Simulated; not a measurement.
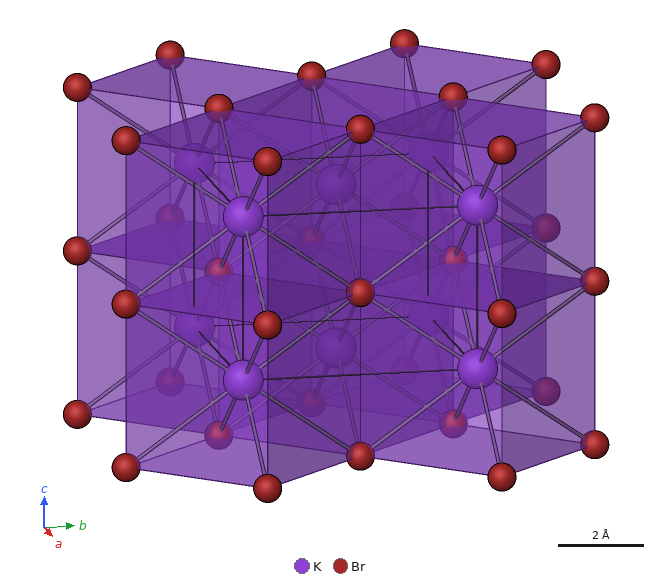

The image is a polyhedral drawing of a crystal, viewed slightly off an axis. The frame is the conventional unit cell; atoms at its boundary are shown with their periodic copies. Some neighbours outside the box are added.

KBr, space group Cmmm (No. 65), a = 5.578 Å, b = 5.669 Å, c = 3.976 Å, α = 90.00°, β = 90.00°, γ = 90.00°. The structure comes from a structure type filled with these elements by a generator (whether the compound takes this form wasn't checked). The cell was then strained or its atoms displaced on purpose. An electronic-structure calculation with the program was run on it.

This one geometry was computed with an electronic-structure code (DFT, plane waves, PAW) at three levels of theory: r2SCAN, PBE and HSE06. It was relaxed with r2SCAN and then strained.

Q: How does the band gap change with the level of theory?

A: PBE: a gap of 4.02 eV, indirect; r2SCAN: a gap of 4.77 eV, indirect; HSE06: a gap of 5.19 eV, indirect.

Q: Collect the results in a table.

A:
| level | cutoff (eV) | k-mesh of the run's cell | gap (eV) | pressure (GPa) |
| --- | --- | --- | --- | --- |
| r2SCAN | 500 | 6×6×6 | 4.77 | 0.0 |
| PBE | 420 | 6×6×6 | 4.02 | 0.8 |
| HSE06 | 420 | 4×4×4 | 5.19 | 0.5 |

Gaps are taken on the k-mesh, the band path or extra points of each run.

Wall times with 2 atoms in the input: PBE single point, 2.3 s; r2SCAN single point, 5.8 s; HSE06 single point, 55 s. They ran on 4 threads (processor not recorded). Launch command: `dft run input.yaml --threads 4 --pin off --max-ram 3686MiB --backend cpu --events-out ev --progress --plain --runs-dir out`. Each time covers all that its run computed. The program was a development build.
